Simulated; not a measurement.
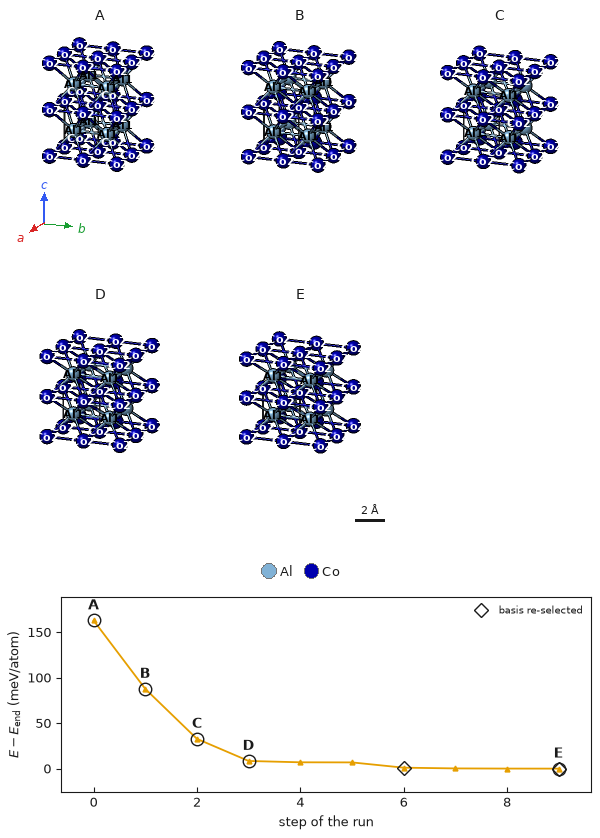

Frames of a relaxation of a crystal of AlCo (built on the CuAu (L1_0)_123 type) (coarse preliminary run), marked on the history of the run. The picture is a ball-and-stick view of the cell of the calculation, repeated 2 × 2 × 2 with one cell outlined, seen slightly off an axis.

Case: CuAu (L1_0) type (P4/mmm, No. 123).

Level of theory: DFT PBE, scalar-relativistic, plane waves, PAW. Settings: plane-wave cutoff 420 eV; k-point mesh 6 × 6 × 6; occupations gaussian; smearing width 0.1 eV; collinear spin; cell and atoms relaxed; force threshold 0.04 eV/Å; at most 70 steps.

What happens along the run?

Over 7 accepted moves (9 points after the start) the energy falls by 163 meV per atom. All forces vanish by symmetry, so only the cell relaxes. Pressure: 7.00 GPa at the start and 0.03 GPa at the end. At 2 points the geometry stayed and the basis and grid were re-selected for the new cell (energy shift of 5.8 meV per atom at most each time). The atoms keep their places relative to the cell (all moves are under 0.005 Å). The volume changes by +1.2 %, with a = b 2.597 → 2.854 Å (+9.9 %), c 3.404 → 2.852 Å (−16.2 %). Among the contacts that change: Co2–Co2 2.597 → 2.854 Å, Al1–Al1 2.597 → 2.854 Å, Al1–Co2 2.504 → 2.471 Å. The space group (tolerance 0.01 Å) goes from P4/mmm (No. 123) to Pm-3m (No. 221). The program noted that the starting moments weren't kept. The run may lie on a higher electronic state than the lowest, so the end point isn't shown to be the ground-state structure. Cost: 35 s on 1 thread of Intel(R) Xeon(R) Platinum 8259CL CPU @ 2.50GHz (Skylake/Cascade Lake), with other jobs on the host, peak memory 0.35 GiB. Energy changes below include the shifts from bases selected anew. From step 0 to 1: volume +2.2 %, energy −75.2 meV per atom. From step 1 to 2: volume −0.3 %, energy −54.9 meV per atom. From step 2 to 3: volume −1.5 %, energy −24.3 meV per atom. From step 3 to 9: volume +0.8 %, energy −8.4 meV per atom.

Limits of the set-up: the k-point mesh may be coarse for a cell with partly filled bands.
